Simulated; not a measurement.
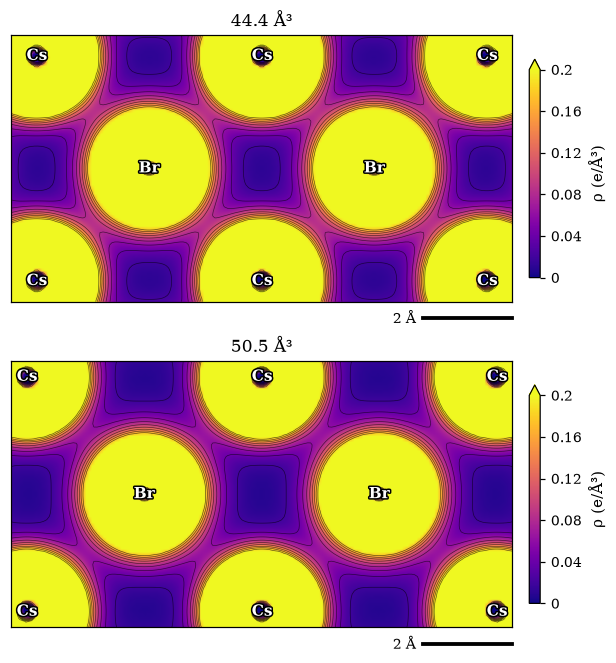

CsBr. The valence charge density (pseudo) of cells scaled evenly to different volumes (given per atom above each panel), on the (011) plane of each (indices in the axes of the cell below), at one length scale and on one colour scale.

A structure generated by program, which may or may not match a known phase.

These are results of DFT PBE, scalar-relativistic, plane waves, PAW, not measurements.

The largest cell:

```cif
data_structure
_symmetry_space_group_name_H-M 'P 1'
_symmetry_Int_Tables_number 1
_cell_length_a 5.2269
_cell_length_b 5.2269
_cell_length_c 5.2269
_cell_angle_alpha 59.971
_cell_angle_beta 59.971
_cell_angle_gamma 59.971
_cell_volume 100.91
loop_
_atom_site_label
_atom_site_type_symbol
_atom_site_fract_x
_atom_site_fract_y
_atom_site_fract_z
_atom_site_occupancy
Cs1 Cs 0.50000 0.50000 0.50000 1
Br1 Br 0.00000 0.00000 0.00000 1
```

| volume (Å³/atom) | Cs–Br contact in the plane (Å) | ρ at its midpoint (e/Å³) | pressure (GPa) | gap on the mesh (eV) | 
| --- | --- | --- | --- | --- |
| 44.40 | 3.541 | 0.085 | 1.8 | 4.60 | 
| 47.43 | 3.620 | ? | ? | ? | 
| 50.45 | 3.695 | 0.064 | 0.0 | 4.27 | 

Estimate the missing row, and compare with the calculation.

Answer. Over the known rows ln ρ falls by 1.84 per Å of Cs–Br distance (the line through the two), which gives 0.073 e/Å³ at 3.620 Å; the calculation gives 0.074 e/Å³. For the pressure, a straight line in volume between the neighbouring rows gives 0.9 GPa; the calculation gives 0.8. For the gap on the mesh, a straight line in volume between the neighbouring rows gives 4.43 eV; the calculation gives 4.43.

Wall times with 2 atoms in the input: PBE fixed-volume relaxation (2 runs), 6.4 to 6.5 s each; PBE single point, 18 s. They ran on one thread of Arm Neoverse V1. Launch command: `dft run input.yaml --threads 1 --pin off --max-ram 2048MiB --backend cpu --events-out ev --progress --plain --runs-dir out`. Each time covers all that its run computed. The hosts were shared, and the program was a development build.
